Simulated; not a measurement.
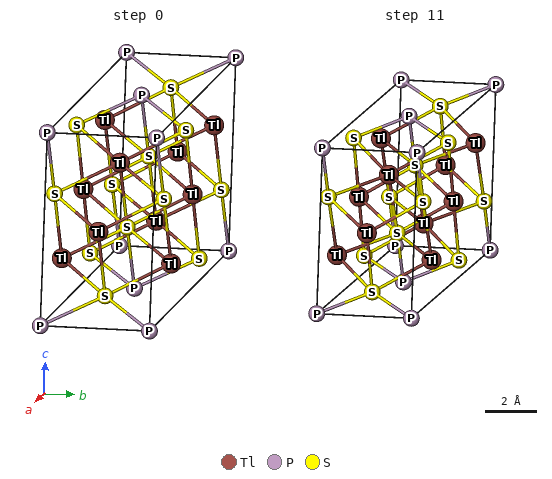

The structure of crystalline Tl₃PS₄ (built on the Ca3MnO4-12 type type) before (left) and after (right) a relaxation, at one scale.

A ball-and-stick model of the conventional cell (2 times the calculation's cell), seen slightly off an axis. Lengths and directions refer to the drawn axes.

All numbers below come from DFT, PBEsol, plane waves, PAW.

The input:
```yaml
crystal:
  lattice:
    - [7.2414067, -2.19504564, 0.0]
    - [7.2414067, 2.19504564, 0.0]
    - [-1.30129911, 0.0, 7.48740414]
  atoms:
    - { symbol: Tl, position: [0.5, 0.5, 0.5] }
    - { symbol: Tl, position: [0.74877167, 0.74877167, 0.24553612] }
    - { symbol: Tl, position: [0.25122833, 0.25122833, 0.75446388] }
    - { symbol: P, position: [0.0, 0.0, 0.0] }
    - { symbol: S, position: [0.38097834, 0.38097834, 0.11887894] }
    - { symbol: S, position: [0.61902166, 0.61902166, 0.88112106] }
    - { symbol: S, position: [0.12444474, 0.12444474, 0.3680864] }
    - { symbol: S, position: [0.87555526, 0.87555526, 0.6319136] }
kpoints:
  mp_grid: { grid: [6, 6, 4] }
hamiltonian:
  xc: pbesol
scf:
  occupations: { method: fermi_dirac, width: 0.03 }
relax:
  f_tol: 0.01
  cell: {}
  max_steps: 120
```

Run as
```bash
dft run input.yaml --threads 4 --pin off --max-ram 4608MiB --backend cpu --events-out ev --progress --plain --runs-dir out
```

Describe what moved and what it gained.

Over 9 accepted moves (11 points after the start) the energy falls by 434 meV per atom. The largest force component goes from 0.94 to 0.0064 eV/Å. Pressure: −9.44 GPa at the start and 0.01 GPa at the end. The line search rejected the trial step at point 7 of the run, counted from 0. At 1 point the geometry stayed and the basis and grid were re-selected for the new cell (energy shift of 0.5 meV per atom at most each time). The largest moves relative to the cell, 0.37 Å, are those of S7 and S8. S7 goes along [−2 0 −3]. By element the largest moves are S 0.37 Å, Tl 0.19 Å. P stays in place. The drawn cell changes as follows: a 14.483 → 14.400 Å (−0.6 %), b 4.390 → 3.803 Å (−13.4 %), c 7.600 → 6.521 Å (−14.2 %), β 99.9° → 97.4°; the volume changes by −25.6 %. Among the contacts that change: P4–S7 3.057 → 2.476 Å, P4–S5 3.023 → 2.507 Å, Tl1–S7 3.113 → 2.696 Å, Tl1–S5 3.107 → 2.765 Å. Among the angles between lasting bonds that change: S5–Tl3–S8 88.5° → 67.6°, Tl1–S7–Tl2 178.8° → 163.0°, Tl1–S5–Tl3 176.0° → 161.0°. The space group stays C2/m (No. 12).

Time and hardware: the PBEsol relaxation behind this (8 atoms in its input) took 66 s on 4 threads of Arm Neoverse V2, with a peak memory of 0.87 GiB. The host was shared with other jobs. The program was a development build.
